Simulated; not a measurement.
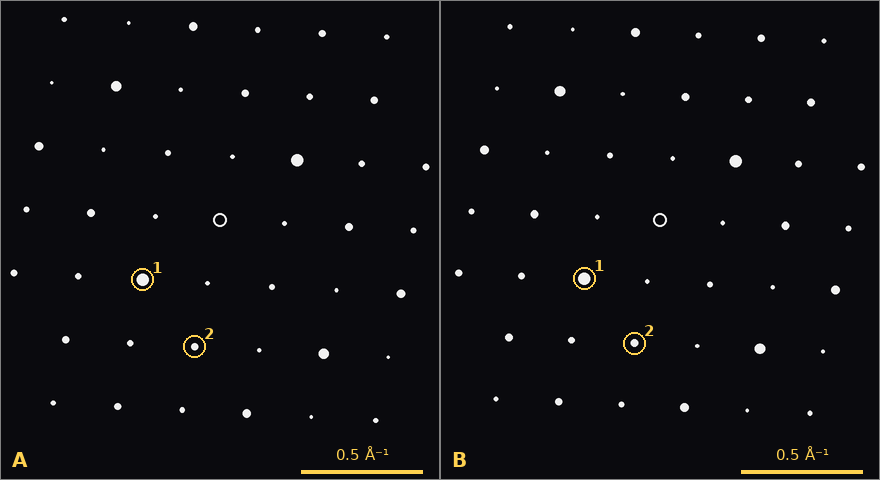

Kinematic electron diffraction patterns (200 kV, B = 0.5 Å², same scale) along [001] of the run's own cell, for the start and the end of one relaxation of YSi2Os2 with DFT, PAW plane waves, r2scan. k mesh 7×7×7. The start is a generated model structure, and the relaxation ends in the nearest stationary point of its symmetry, not necessarily the ground state. Spot 1 is -1 -1 0 and spot 2 is 0 -2 0 in both.

Start structure:

```yaml
crystal:
  lattice:
    - [0.00000, 4.01606, 0.00000]
    - [4.01606, 0.00000, 0.00000]
    - [2.00803, 2.00803, -4.94162]
  atoms:
    - { symbol: Y, position: [0.00000, 0.00000, 0.00000] }
    - { symbol: Si, position: [0.37500, 0.37500, 0.25000] }
    - { symbol: Si, position: [0.62500, 0.62500, 0.75000] }
    - { symbol: Os, position: [0.75000, 0.25000, 0.50000] }
    - { symbol: Os, position: [0.25000, 0.75000, 0.50000] }
```

> Which pattern belongs to the start structure, and which to the relaxed one?

A is the start: its cell gives d(1) = 2.462 Å, d(2) = 1.860 Å and an angle of 40.9°. B is the relaxed structure, with d(1) = 2.512 Å (+2.0 %), d(2) = 1.912 Å (+2.8 %) and 40.4°.

> Summarise the relaxation behind the change.

The volume changed by +4.7 % to 16.69 Å³ an atom; with the mean shift removed, the atoms moved by up to 0.05 Å relative to the cell (Si most); the space group stayed I4/mmm (No. 139); the free energy fell by 42 meV an atom. Relaxed cell: a = 4.168 Å, b = 4.168 Å, c = 5.636 Å, α = 68.30°, β = 68.30°, γ = 90.00°.

The run behind this (5 atoms in its input) took 77 s of wall time on 2 threads of Arm Neoverse V1, with a peak memory of 0.66 GiB. Command: `dft run input.yaml --threads 2 --pin off --max-ram 2560MiB --backend cpu --events-out ev --progress --plain --runs-dir out`. The host was shared with other jobs. The program was a development build.
